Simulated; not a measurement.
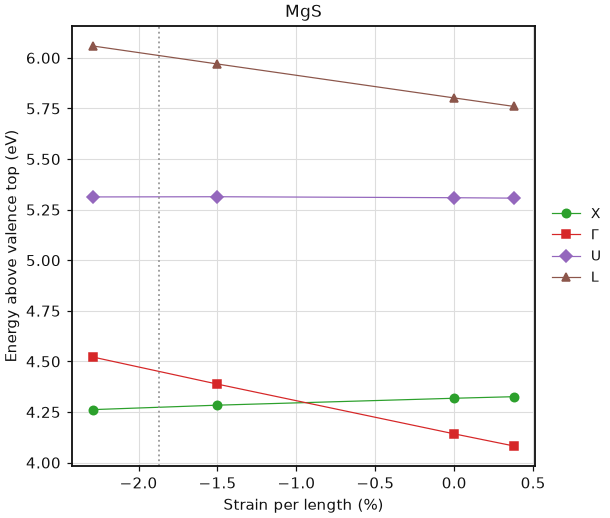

Lowest conduction level at each named k point, counted from the valence-band top at Γ. The names follow the standardised cell of this lattice; in reduced coordinates of the cell that was run, X is (−0.5, −0.5, 0), U is (−0.375, −0.375, 0.25) and L is (0, 0, 0.5). One run is left out (dotted line).

System: zincblende MgS, space group F-43m, 2 atoms in the primitive cell, relaxed with r2SCAN; unstrained, cubic a = 5.662 Å. All lengths are scaled by the strain listed; symmetry fixes the atoms. Points keep the names and reduced coordinates of the unstrained primitive cell. r2SCAN, built-in PAW set, no spin polarisation, no spin-orbit coupling, 8×8×8 k mesh, 500 eV cutoff.

```
 strain  X (eV)  Γ (eV)  U (eV)  L (eV)
−2.29 %    4.26    4.52    5.31    6.06
 −1.5 %    4.28    4.39    5.31    5.97
    0 %    4.32    4.14    5.31    5.80
+0.38 %    4.33    4.08    5.31    5.76
```

Question: Estimate the values at −1.87 %.

Answer: Fits through the other points give 4.27 eV at X, 4.45 eV at Γ, 5.31 eV at U and 6.01 eV at L (straight lines). The run itself gives 4.27, 4.45, 5.31 and 6.01 eV, within 0.01 eV of the estimates.

The PAW data sets were made with another functional. LDA, GGA and most meta-GGA functionals understate gaps. The usual form of MgS is rocksalt.

Run times: 5 timed runs behind this (r2SCAN single point; inputs of 2 atoms) took 0.99 to 4.2 s of wall time each (median 1.4 s), on 2 to 4 threads of Intel Xeon Platinum 8488C (Sapphire Rapids), where recorded. Launch command of the longest: `dft run input.yaml --threads 2 --pin off --max-ram 2211MiB --backend cpu --events-out ev --progress --plain --runs-dir out`. Some hosts were shared, and the program was a development build.
